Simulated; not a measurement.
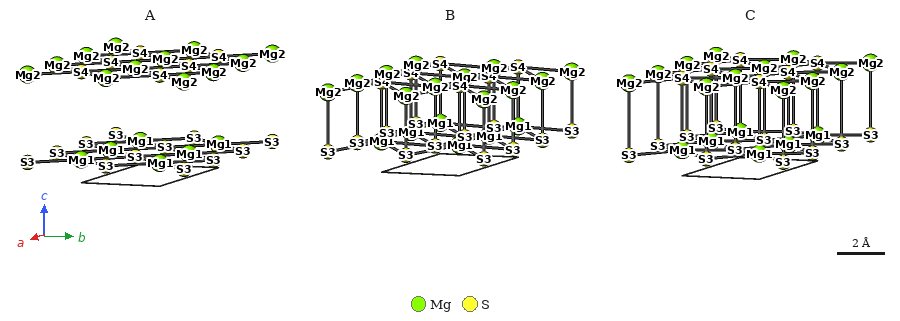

3 geometries from one relaxation of a free-standing layer of MgS (a generated structure, set up in P4/nmm) (coarse preliminary run), in shuffled order. Style: ball-and-stick. Shown: the 2 × 1 repeat of the cell, outlined in the plane, without the vacuum, slightly off an axis.

Level of theory: DFT PBE+D3(BJ), scalar-relativistic, plane waves, PAW. (plane-wave cutoff 420 eV; k-point mesh 6 × 6 × 1; occupations gaussian; smearing width 0.1 eV; no spin polarisation; cell and atoms relaxed; force threshold 0.04 eV/Å; at most 70 steps)

### Order the frames from highest to lowest energy.

A, C, B. They are steps 0, 2, 7, at +244 meV per atom, +109 meV per atom relative to the last. The largest moves relative to the cell and the layer's centre, 0.77 Å, are those of Mg1 and Mg2. Mg2 goes along the normal (−c). Largest moves by element: Mg 0.77 Å, S 0.45 Å. In the plane the drawn cell goes a 7.145 → 7.113 Å (−0.4 %), b 3.572 → 3.557 Å (−0.4 %). Some distances before and after: Mg1–S4 3.780 → 2.554 Å, Mg1–S3 2.526 → 2.536 Å. New near contacts form, among them: Mg1–S4 (3.78 → 2.55 Å), Mg2–S3 (3.78 → 2.55 Å). Bond angles that change, for instance: Mg1–S3–Mg1 180.0° → 165.4°, S3–Mg1–S3 180.0° → 165.4°. Over 6 accepted moves (7 points after the start) the energy falls by 244 meV per atom. The largest force component goes from 0.39 to 0.011 eV/Å. The SCF was repeated once at an unchanged geometry on a basis and grid sized afresh for the cell, which shifted the energy by less than 0.05 meV per atom at most. The program noted that it reset the height of the cell.

Time and hardware: the PBE+D3(BJ) cell relaxation behind this (4 atoms in its input) took 34 s of wall time on one thread of Arm Neoverse V2, with a peak memory of 0.48 GiB. The command was `dft run input.yaml --threads 1 --pin off --max-ram 2560MiB --backend cpu --events-out ev --progress --plain --runs-dir out`. The host was shared, so the time is rough. The program was a development build.
